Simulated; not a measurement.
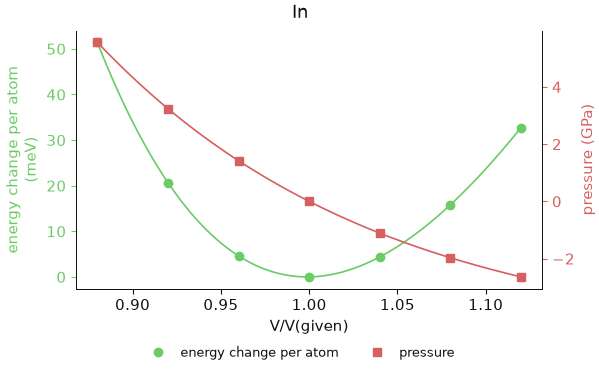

Method: plane-wave DFT, scalar-relativistic PAW made under PBE with cores redone for the functional, no dispersion; the given relaxed cell is scaled uniformly, energy at zero smearing counts from the unscaled cell, pressure at the given Fermi-Dirac smearing is positive in compression. Level: revPBE, no spin polarisation.

| setting | value |
| --- | --- |
| wave cutoff | 420 eV |
| smearing width | 0.1 eV |
| k mesh | 18×18×22 |

Cell as given: a = 3.499 Å, b = 3.499 Å, c = 3.408 Å, α = 122.20°, β = 122.20°, γ = 86.20°; 1 atom.

Caption: Energy change per atom and pressure against V/V(given) for In, space group C2/m (No. 12).

V(given) is 28.46 Å³/atom.

A third-order Birch–Murnaghan fit gives V0 = 28.42 Å³/atom, B0 = 31.7 GPa and B′ = 5.1. The energy change per atom is 51.45 meV at V/V(given) 0.88 and 32.75 meV at 1.12; the lowest computed point is at V/V(given) 1.00 (0.00 meV). The pressure falls from 5.56 GPa at V/V(given) 0.88 to −2.64 GPa at 1.12, and changes sign near 1.00.

Cost: 7 timed runs behind this (revPBE equation of state) took 6.2 to 7 s of wall time each (median 6.6 s), on 4 threads (processor not recorded). The program was a development build.
